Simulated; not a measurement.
# Geometry relaxation, with input and output: La₂O₃ (part 1 of 2)

- system: La₂O₃ (P1, 10 atoms in the cell)
- method: DFT, PBEsol, plane waves, PAW, no spin polarisation

The structure was built on a prototype by a generator. Figures and captions count atoms from 1; the log counts them from 0 in places.

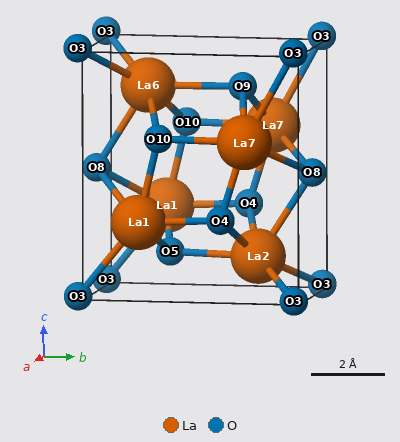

Figure 1. The starting structure (ball-and-stick view of the cell of the calculation, set on other vectors, seen slightly off an axis; atoms are numbered from 1 in the order of the input).

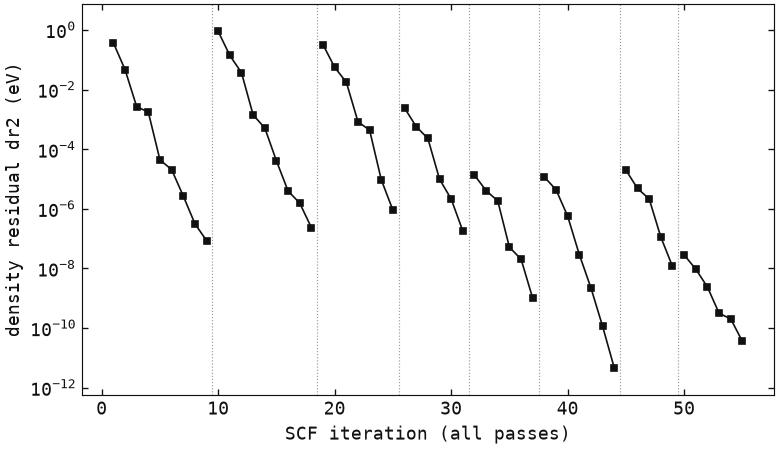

Figure 2. Convergence of the self-consistent field: density residual dr2 against the SCF iteration. The dotted lines part the SCF passes of the relaxation: geometry steps, rejected trials and re-solves on a re-selected basis. The 8 passes take 5 to 9 iterations each, 55 in all.

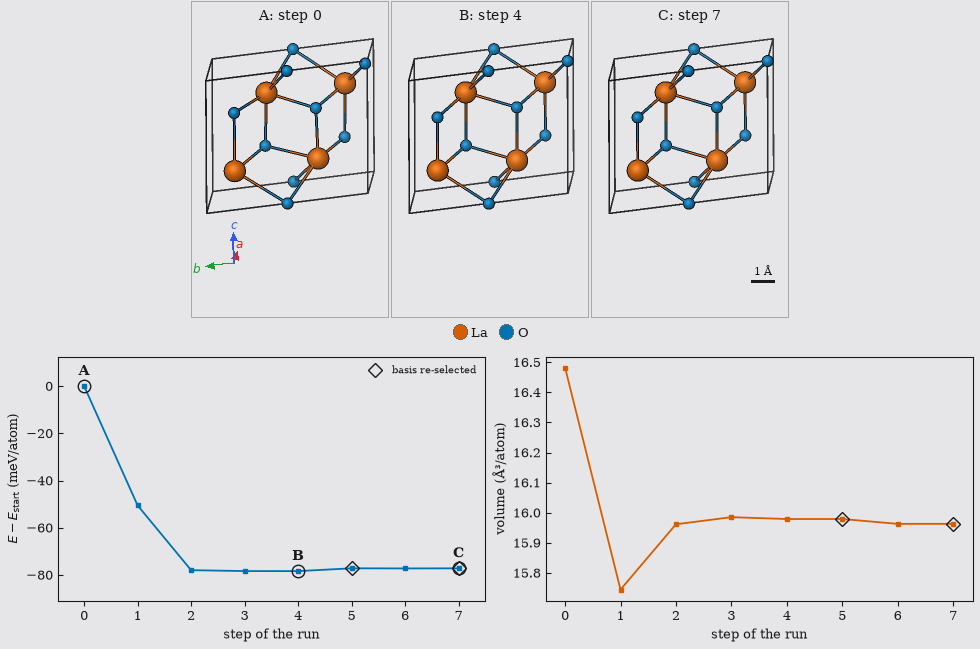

Figure 3. Frames of the relaxation (ball-and-stick view of the cell of the calculation, seen at an oblique angle) above the curves, on which the letters mark them (the first geometry is step 0 here and step 1 in the log).

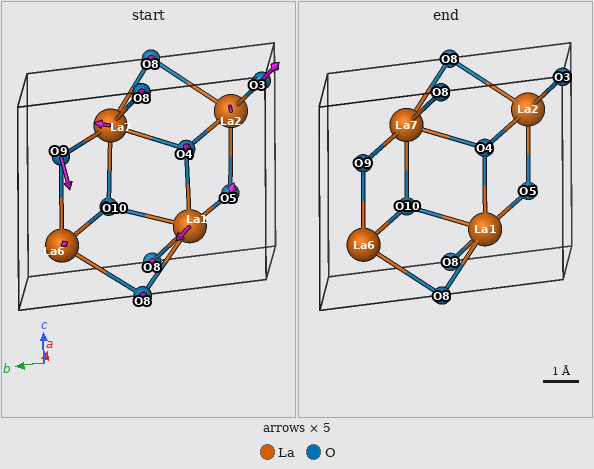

Figure 4. Before (left) and after (right) the relaxation, at one scale (ball-and-stick view of the cell of the calculation, seen at an oblique angle). The pink arrows give the displacements (without the part carried along by the change of the cell), magnified 5 times. The largest moves relative to the cell, 0.21 Å, are those of La2 and O9. By element the largest moves are O 0.21 Å, La 0.21 Å. The drawn cell changes as follows: a 3.974 → 3.906 Å (−1.7 %), b 7.963 → 7.813 Å (−1.9 %), c 6.045 → 6.040 Å (−0.1 %), α 89.6° → 90.0°, β 90.5° → 90.0°, γ 120.5° → 120.0°; the volume changes by −3.2 %. Distances before and after: La2–O3 2.393 → 2.698 Å, La2–O4 2.619 → 2.349 Å, La6–O9 2.634 → 2.420 Å, La1–O8 2.886 → 2.699 Å. Among the angles that change: La2–O9–La7 126.8° → 112.5°, La1–O3–La7 169.0° → 180.0°, La2–O3–La6 170.4° → 180.0°. The space group (tolerance 0.01 Å) goes from P1 (No. 1) to P-3m1 (No. 164). The energy falls by 77.3 meV per atom in 5 geometry steps. Largest force component: 1.7 eV/Å at the start, 0.00054 eV/Å at the end. Pressure: −1.61 GPa at the start and −0.01 GPa at the end. 1 further SCF at an unchanged geometry re-selected the plane-wave basis for the new cell. The energy change given includes the shifts at the re-selections in mid-walk, which come without any move. A last SCF at the same geometry on a re-selected plane-wave basis shifts the energy by +0.0 meV per atom. (Atoms are counted from 1 in the order of the input.)

The input that produced these results follows, with the program's output.

## Input
```yaml
crystal:
  lattice:
    - [3.9735166435, -0.0192749071, -0.0185338206]
    - [-4.006901762, 6.8812908854, 0.0244680644]
    - [-0.028665664, 0.0052990963, 6.0451404249]
  atoms:
    - { symbol: La, position: [0.3048764351, 0.3187867281, 0.2605232769] }
    - { symbol: La, position: [0.5996755381, 0.1613899295, 0.7552310044] }
    - { symbol: O, position: [0.0234778607, 0.0137604354, -0.0230841309] }
    - { symbol: O, position: [0.3340171253, 0.3328396124, 0.6384423567] }
    - { symbol: O, position: [0.6640139246, 0.1681293573, 0.3409452911] }
    - { symbol: La, position: [0.3304826582, 0.8366199303, 0.2397047233] }
    - { symbol: La, position: [0.6463994414, 0.6501959671, 0.7504755071] }
    - { symbol: O, position: [0.0052015419, 0.4989018708, -0.0021499308] }
    - { symbol: O, position: [0.3493013323, 0.8396447583, 0.6754190694] }
    - { symbol: O, position: [0.6269543601, 0.6586489567, 0.3549486816] }
kpoints:
  mp_grid: { grid: [6, 6, 4] }
hamiltonian:
  xc: pbesol
scf:
  occupations: { method: fermi_dirac, width: 0.05 }
relax:
  f_tol: 0.01
  cell: {}
  max_steps: 120
```

Run as:
```bash
dft run input.yaml --threads 2 --pin off --max-ram 2211MiB --backend cpu --events-out ev --progress --plain --runs-dir out
```

## Log
```
Engine: dft, aarch64-unknown-linux-gnu
Pseudopotentials: kind: paw
Pseudopotential: La, paw, valence charge 11, recommended cutoff 420 eV (normal), La.paw
Pseudopotential: O, paw, valence charge 6, recommended cutoff 420 eV (normal), O.paw
Functional definition: PBEsol
  exchange = pbesol_x
  correlation = pbesol_c
Crystal: 10 atoms, lattice volume = 164.821 Å³
Basis set: ecut = 420 eV, 3225 PW (Γ), exchange–correlation on 54×108×90 points (8 copies of the dense FFT grid, shifted against one another)
Bands: 50, of which v1, the nominal top of the filled ones, is band 40 counted from 1 (39 counted from 0)
Symmetry: 1 space group operations
Space group: P1 (ITA 1), of the structure as read, at distance tolerance 5.5e-5 Å
k-points: 76 of 144 (time reversal used)
Non-local potential: La, projectors of the file, l = 0: 3, l = 1: 2, l = 2: 2, l = 3: 3
Non-local potential: O, projectors of the file, l = 0: 2, l = 1: 2, l = 2: 1
PAW form: soft (Blöchl's): semilocal exchange-correlation on the pseudo side does not see the compensation charge
PAW frozen core: La, regenerated for the run's functional, and the local potential with it (the file was generated under x = pbe(κ = 0.804, μ = 0.2195149727645171), c = pbe(β = 0.06672455060314922))
PAW frozen core: O, regenerated for the run's functional, and the local potential with it (the file was generated under x = pbe(κ = 0.804, μ = 0.2195149727645171), c = pbe(β = 0.06672455060314922))
PAW one-centre angular grid: La, 590 points (default); XC on 64 Gauss nodes
PAW one-centre angular grid: O, 110 points (default); XC on 64 Gauss nodes
Initial density: superposition of atomic densities (neutral atoms: chi_scale 0, normalization atom), corrected by the library's trained network
Initial wavefunctions: pseudopotential atomic-orbital guess
Functional: x = pbesol(κ = 0.804, μ = 0.12345679012345678), c = pbesol(β = 0.046)
SCF iter   1: F=—  HF=-28028.753803 eV  |F-HF|=—  |Δ(HF+E_count)|=         —  Δρ=1.57e-2  dr2=3.71e-1  ethr=1.77e-3  ⟨swp⟩=5.5  Hψ=17285  notcnv=0
preconditioner: auto → Resta (q_TF=auto, 2.419 Å⁻¹)  ε∞=5.1  [insulator: Δε(μ)=3.191 eV  Ē_g=12.165 eV  σ=0.050 eV  W_gap=1.00  n_scr=40 (ndim 8)  ℏωp=24.5 eV  f_vac=0.023  D(μ)=0.00/eV (n_scr^D=0)  ε∞_Penn≈5.1]
SCF iter   2: F=—  HF=-28028.687859 eV  |F-HF|=—  |Δ(HF+E_count)|=   6.59e-2  Δρ=6.11e-3  dr2=4.70e-2  ethr=4.64e-4  ⟨swp⟩=3.0  Hψ=8175  notcnv=0  defer=290
SCF iter   3: F=—  HF=-28028.678561 eV  |F-HF|=—  |Δ(HF+E_count)|=   9.30e-3  Δρ=1.39e-3  dr2=2.67e-3  ethr=5.88e-5  ⟨swp⟩=3.0  Hψ=5805  notcnv=0  defer=290
SCF iter   4: F=—  HF=-28028.679335 eV  |F-HF|=—  |Δ(HF+E_count)|=   7.74e-4  Δρ=1.06e-3  dr2=1.76e-3  ethr=3.34e-6  ⟨swp⟩=2.1  Hψ=7025  notcnv=0  defer=290
SCF iter   5: F=—  HF=-28028.679051 eV  |F-HF|=—  |Δ(HF+E_count)|=   2.84e-4  Δρ=1.69e-4  dr2=4.37e-5  ethr=2.20e-6  ⟨swp⟩=2.0  Hψ=4943  notcnv=0  defer=290
SCF iter   6: F=—  HF=-28028.679208 eV  |F-HF|=—  |Δ(HF+E_count)|=   1.57e-4  Δρ=1.19e-4  dr2=2.07e-5  ethr=5.46e-8  ⟨swp⟩=2.0  Hψ=6533  notcnv=0  defer=290
SCF iter   7: F=—  HF=-28028.679206 eV  |F-HF|=—  |Δ(HF+E_count)|=   1.54e-6  Δρ=4.10e-5  dr2=2.70e-6  ethr=2.59e-8  ⟨swp⟩=2.0  Hψ=6230  notcnv=0  defer=290
SCF iter   8: F=—  HF=-28028.679207 eV  |F-HF|=—  |Δ(HF+E_count)|=   5.45e-7  Δρ=1.30e-5  dr2=3.17e-7  ethr=3.38e-9  ⟨swp⟩=2.0  Hψ=5103  notcnv=0  defer=290
SCF iter   9: F=-28028.679207 eV  HF=-28028.679207 eV  |F-HF|=1.89e-8  |Δ(HF+E_count)|=   3.87e-7  Δρ=6.91e-6  dr2=8.54e-8  ethr=1.25e-10  ⟨swp⟩=5.0  Hψ=13492  notcnv=0
SCF 1 converged in 9 iterations: F = -28028.679207 eV  dr2 = 8.54e-8
  greatest PAW one-centre occupation: 0.973 electrons in one spin orbital (limit 2), on the La atom at site 0 (counted from 0), in its partial waves of l = 0
relax step   1: F+E_penalty+E_count = -28028.67920702 eV  Δ(F+E_penalty+E_count) = +0.000e0 eV  max|allowed force component| = 1.708e0 eV/Å  Δτ_max = 0.0000 Å  P = -1.615 GPa  Ω = 164.821 Å³  (9 SCF iters, dr2 threshold 1.00e-7 eV, accepted)
Crystal: 10 atoms, lattice volume = 157.444 Å³
Basis set: ecut = 420 eV, 3067 PW (Γ), exchange–correlation on 54×108×90 points (8 copies of the dense FFT grid, shifted against one another)
Initial density: handed on by an earlier stage of this run
Initial wavefunctions: those handed on with the density
iter 1 solved again at ethr=1.11e-3 eV; its pass at ethr=3.10e-3 eV (dr2=8.85e-1 eV) is discarded
SCF iter   1: F=—  HF=-28029.396928 eV  |F-HF|=—  |Δ(HF+E_count)|=         —  Δρ=2.12e-2  dr2=8.93e-1  ethr=1.11e-3  ⟨swp⟩=1.0  Hψ=27137  notcnv=0
preconditioner: auto → Resta (q_TF=auto, 2.437 Å⁻¹)  ε∞=5.1  [insulator: Δε(μ)=3.351 eV  Ē_g=12.419 eV  σ=0.050 eV  W_gap=1.00  n_scr=38 (ndim 8)  ℏωp=25.1 eV  f_vac=0.020  D(μ)=0.00/eV (n_scr^D=0)  ε∞_Penn≈5.1]
SCF iter   2: F=—  HF=-28029.223100 eV  |F-HF|=—  |Δ(HF+E_count)|=   1.74e-1  Δρ=9.82e-3  dr2=1.39e-1  ethr=1.11e-3  ⟨swp⟩=4.0  Hψ=10761  notcnv=0  defer=348
SCF iter   3: F=—  HF=-28029.192011 eV  |F-HF|=—  |Δ(HF+E_count)|=   3.11e-2  Δρ=4.22e-3  dr2=3.67e-2  ethr=1.74e-4  ⟨swp⟩=4.1  Hψ=6740  notcnv=0  defer=363
SCF iter   4: F=—  HF=-28029.184839 eV  |F-HF|=—  |Δ(HF+E_count)|=   7.17e-3  Δρ=9.95e-4  dr2=1.41e-3  ethr=4.58e-5  ⟨swp⟩=3.4  Hψ=6239  notcnv=0  defer=363
SCF iter   5: F=—  HF=-28029.184833 eV  |F-HF|=—  |Δ(HF+E_count)|=   6.66e-6  Δρ=5.99e-4  dr2=5.15e-4  ethr=1.76e-6  ⟨swp⟩=2.0  Hψ=6677  notcnv=0  defer=365
SCF iter   6: F=—  HF=-28029.184892 eV  |F-HF|=—  |Δ(HF+E_count)|=   5.89e-5  Δρ=1.66e-4  dr2=4.05e-5  ethr=6.44e-7  ⟨swp⟩=2.0  Hψ=5999  notcnv=0  defer=365
SCF iter   7: F=—  HF=-28029.184903 eV  |F-HF|=—  |Δ(HF+E_count)|=   1.10e-5  Δρ=3.98e-5  dr2=3.95e-6  ethr=5.07e-8  ⟨swp⟩=2.0  Hψ=5392  notcnv=0  defer=365
SCF iter   8: F=—  HF=-28029.184905 eV  |F-HF|=—  |Δ(HF+E_count)|=   2.35e-6  Δρ=3.22e-5  dr2=1.55e-6  ethr=1.25e-9  ⟨swp⟩=5.0  Hψ=14281  notcnv=0
SCF iter   9: F=-28029.184905 eV  HF=-28029.184905 eV  |F-HF|=2.18e-9  |Δ(HF+E_count)|=   5.02e-8  Δρ=1.22e-5  dr2=2.34e-7  ethr=1.25e-9  ⟨swp⟩=4.7  Hψ=12704  notcnv=0
SCF 2 converged in 9 iterations: F = -28029.184905 eV  dr2 = 2.34e-7
relax step   2: F+E_penalty+E_count = -28029.18490495 eV  Δ(F+E_penalty+E_count) = -5.057e-1 eV  max|allowed force component| = 1.314e0 eV/Å  Δτ_max = 0.1943 Å  P = +1.083 GPa  Ω = 157.444 Å³  energy of the carried Pulay correction = +2.183e-2 eV  (9 SCF iters, dr2 threshold 1.00e-6 eV, accepted)
Crystal: 10 atoms, lattice volume = 159.615 Å³
Basis set: ecut = 420 eV, 3083 PW (Γ), exchange–correlation on 54×108×90 points (8 copies of the dense FFT grid, shifted against one another)
iter 1 solved again at ethr=4.03e-4 eV; its pass at ethr=3.10e-3 eV (dr2=3.22e-1 eV) is discarded
SCF iter   1: F=—  HF=-28029.533652 eV  |F-HF|=—  |Δ(HF+E_count)|=         —  Δρ=1.23e-2  dr2=3.19e-1  ethr=4.03e-4  ⟨swp⟩=2.1  Hψ=25518  notcnv=0
preconditioner: auto → Resta (q_TF=auto, 2.432 Å⁻¹)  ε∞=4.9  [insulator: Δε(μ)=3.504 eV  Ē_g=12.559 eV  σ=0.050 eV  W_gap=1.00  n_scr=38 (ndim 8)  ℏωp=24.9 eV  f_vac=0.017  D(μ)=0.00/eV (n_scr^D=0)  ε∞_Penn≈4.9]
SCF iter   2: F=—  HF=-28029.474377 eV  |F-HF|=—  |Δ(HF+E_count)|=   5.93e-2  Δρ=6.11e-3  dr2=5.57e-2  ethr=3.99e-4  ⟨swp⟩=5.0  Hψ=7196  notcnv=0  defer=4
SCF iter   3: F=—  HF=-28029.462715 eV  |F-HF|=—  |Δ(HF+E_count)|=   1.17e-2  Δρ=2.86e-3  dr2=1.76e-2  ethr=6.97e-5  ⟨swp⟩=2.5  Hψ=7189  notcnv=0  defer=343
SCF iter   4: F=—  HF=-28029.459129 eV  |F-HF|=—  |Δ(HF+E_count)|=   3.59e-3  Δρ=7.39e-4  dr2=8.34e-4  ethr=2.20e-5  ⟨swp⟩=2.0  Hψ=6071  notcnv=0  defer=355
SCF iter   5: F=—  HF=-28029.459201 eV  |F-HF|=—  |Δ(HF+E_count)|=   7.20e-5  Δρ=5.48e-4  dr2=4.33e-4  ethr=1.04e-6  ⟨swp⟩=2.0  Hψ=6292  notcnv=0  defer=359
SCF iter   6: F=—  HF=-28029.459129 eV  |F-HF|=—  |Δ(HF+E_count)|=   7.20e-5  Δρ=9.12e-5  dr2=9.42e-6  ethr=5.41e-7  ⟨swp⟩=2.0  Hψ=5109  notcnv=0  defer=361
SCF iter   7: F=-28029.459135 eV  HF=-28029.459135 eV  |F-HF|=3.50e-7  |Δ(HF+E_count)|=   6.16e-6  Δρ=2.44e-5  dr2=8.98e-7  ethr=1.25e-9  ⟨swp⟩=3.2  Hψ=15820  notcnv=0
SCF 3 converged in 7 iterations: F = -28029.459135 eV  dr2 = 8.98e-7
  greatest PAW one-centre occupation: 0.973 electrons in one spin orbital (limit 2), on the La atom at site 6 (counted from 0), in its partial waves of l = 0
relax step   3: F+E_penalty+E_count = -28029.45913462 eV  Δ(F+E_penalty+E_count) = -2.742e-1 eV  max|allowed force component| = 1.238e-1 eV/Å  Δτ_max = 0.1272 Å  P = +0.232 GPa  Ω = 159.615 Å³  energy of the carried Pulay correction = +1.530e-2 eV  (7 SCF iters, dr2 threshold 1.00e-6 eV, accepted)
Crystal: 10 atoms, lattice volume = 159.851 Å³
Basis set: ecut = 420 eV, 3071 PW (Γ), exchange–correlation on 54×108×90 points (8 copies of the dense FFT grid, shifted against one another)
iter 1 solved again at ethr=2.99e-6 eV; its pass at ethr=3.10e-3 eV (dr2=2.40e-3 eV) is discarded
SCF iter   1: F=—  HF=-28029.463425 eV  |F-HF|=—  |Δ(HF+E_count)|=         —  Δρ=1.48e-3  dr2=2.39e-3  ethr=2.99e-6  ⟨swp⟩=2.8  Hψ=21841  notcnv=0
preconditioner: auto → Resta (q_TF=auto, 2.431 Å⁻¹)  ε∞=5.0  [insulator: Δε(μ)=3.770 eV  Ē_g=12.536 eV  σ=0.050 eV  W_gap=1.00  n_scr=38 (ndim 8)  ℏωp=24.9 eV  f_vac=0.019  D(μ)=0.00/eV (n_scr^D=0)  ε∞_Penn≈5.0]
SCF iter   2: F=—  HF=-28029.462896 eV  |F-HF|=—  |Δ(HF+E_count)|=   5.29e-4  Δρ=7.28e-4  dr2=5.72e-4  ethr=2.99e-6  ⟨swp⟩=3.9  Hψ=6758  notcnv=0
SCF iter   3: F=—  HF=-28029.462926 eV  |F-HF|=—  |Δ(HF+E_count)|=   3.02e-5  Δρ=3.99e-4  dr2=2.29e-4  ethr=7.16e-7  ⟨swp⟩=2.0  Hψ=6277  notcnv=0
SCF iter   4: F=—  HF=-28029.462885 eV  |F-HF|=—  |Δ(HF+E_count)|=   4.08e-5  Δρ=8.31e-5  dr2=9.87e-6  ethr=2.86e-7  ⟨swp⟩=2.0  Hψ=6211  notcnv=0
SCF iter   5: F=—  HF=-28029.462886 eV  |F-HF|=—  |Δ(HF+E_count)|=   9.25e-7  Δρ=3.95e-5  dr2=2.13e-6  ethr=1.23e-8  ⟨swp⟩=2.0  Hψ=6542  notcnv=0
SCF iter   6: F=-28029.462886 eV  HF=-28029.462886 eV  |F-HF|=5.04e-8  |Δ(HF+E_count)|=   2.72e-7  Δρ=1.12e-5  dr2=1.80e-7  ethr=1.25e-9  ⟨swp⟩=4.2  Hψ=13042  notcnv=0
SCF 4 converged in 6 iterations: F = -28029.462886 eV  dr2 = 1.80e-7
relax step   4: F+E_penalty+E_count = -28029.46288616 eV  Δ(F+E_penalty+E_count) = -3.752e-3 eV  max|allowed force component| = 8.146e-3 eV/Å  Δτ_max = 0.0170 Å  P = -0.049 GPa  Ω = 159.851 Å³  energy of the carried Pulay correction = +1.459e-2 eV  (6 SCF iters, dr2 threshold 1.00e-6 eV, accepted)
Crystal: 10 atoms, lattice volume = 159.790 Å³
iter 1 solved again at ethr=1.73e-8 eV; its pass at ethr=3.10e-3 eV (dr2=1.38e-5 eV) is discarded
SCF iter   1: F=—  HF=-28029.462997 eV  |F-HF|=—  |Δ(HF+E_count)|=         —  Δρ=1.09e-4  dr2=1.35e-5  ethr=1.73e-8  ⟨swp⟩=3.7  Hψ=20570  notcnv=0
preconditioner: auto → Resta (q_TF=auto, 2.431 Å⁻¹)  ε∞=5.0  [insulator: Δε(μ)=3.770 eV  Ē_g=12.538 eV  σ=0.050 eV  W_gap=1.00  n_scr=38 (ndim 8)  ℏωp=24.9 eV  f_vac=0.019  D(μ)=0.00/eV (n_scr^D=0)  ε∞_Penn≈5.0]
SCF iter   2: F=—  HF=-28029.462983 eV  |F-HF|=—  |Δ(HF+E_count)|=   1.43e-5  Δρ=5.78e-5  dr2=4.07e-6  ethr=1.69e-8  ⟨swp⟩=2.0  Hψ=6163  notcnv=0
SCF iter   3: F=—  HF=-28029.463107 eV  |F-HF|=—  |Δ(HF+E_count)|=   1.24e-4  Δρ=3.50e-5  dr2=1.84e-6  ethr=5.09e-9  ⟨swp⟩=2.0  Hψ=6529  notcnv=0
SCF iter   4: F=—  HF=-28029.463107 eV  |F-HF|=—  |Δ(HF+E_count)|=   3.47e-7  Δρ=6.47e-6  dr2=5.13e-8  ethr=2.29e-9  ⟨swp⟩=2.0  Hψ=5168  notcnv=0
SCF iter   5: F=—  HF=-28029.463107 eV  |F-HF|=—  |Δ(HF+E_count)|=   9.00e-9  Δρ=3.77e-6  dr2=2.05e-8  ethr=1.47e-11  ⟨swp⟩=4.8  Hψ=13451  notcnv=0
SCF iter   6: F=-28029.463107 eV  HF=-28029.463107 eV  |F-HF|=5.35e-10  |Δ(HF+E_count)|=   3.29e-9  Δρ=9.11e-7  dr2=9.98e-10  ethr=1.47e-11  ⟨swp⟩=4.3  Hψ=12744  notcnv=0
SCF 5 converged in 6 iterations: F = -28029.463107 eV  dr2 = 9.98e-10
```

The PBEsol relaxation behind this (10 atoms in its input) took 4.3 min of wall time on 2 threads of Arm Neoverse V1, with a peak memory of 0.73 GiB. The host was shared with other jobs. The program was a development build.
